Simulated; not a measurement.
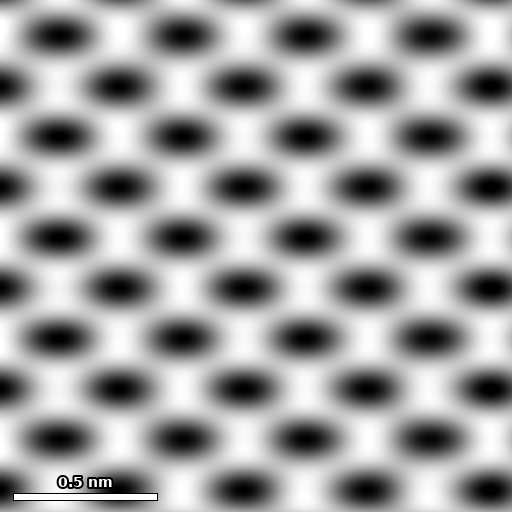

Phase-contrast TEM-like image of In (Pm-3n, No. 223). Simulated in the weak-phase-object approximation with neutral-atom potentials: 300 kV, Cs = 0.60 mm, defocus −412 Å (negative is underfocus), defocus spread 20 Å, aperture 0.58 1/Å. Structure used: a calculation's starting geometry; the starting structure was generated, so it need not be a known form of this composition.

```
In
1.0
     6.16029    0.00000    0.00000
     0.00000    6.16029    0.00000
     0.00000    0.00000    6.16029
In
8
Direct
  0.00000 0.00000 0.00000
  0.50000 0.50000 0.50000
  0.25000 0.00000 0.50000
  0.75000 0.00000 0.50000
  0.50000 0.25000 0.00000
  0.50000 0.75000 0.00000
  0.00000 0.50000 0.25000
  0.00000 0.50000 0.75000
```

**Along which zone axis is the crystal seen: [211], [221], [001] or [111]? (Directions equivalent by symmetry count as one.)**

[211]. The projected cells are 3.56 × 4.36 Å, 90° for [211]; 2.90 × 4.59 Å, 108° for [221]; 6.16 × 6.16 Å, 90° for [001]; 5.03 × 5.03 Å, 120° for [111], and the image repeats as the [211] one does.

Cost: the calculation behind this (8 atoms in its input) took 3.7 s on 4 threads of AMD EPYC 7B13 (Zen 3), with a peak memory of 0.81 GiB. Command: `dft run input.yaml --threads 4 --pin off --max-ram 8192MiB --backend cpu --events-out ev --progress --plain --runs-dir out`. The host was shared with other jobs. The program was a development build.
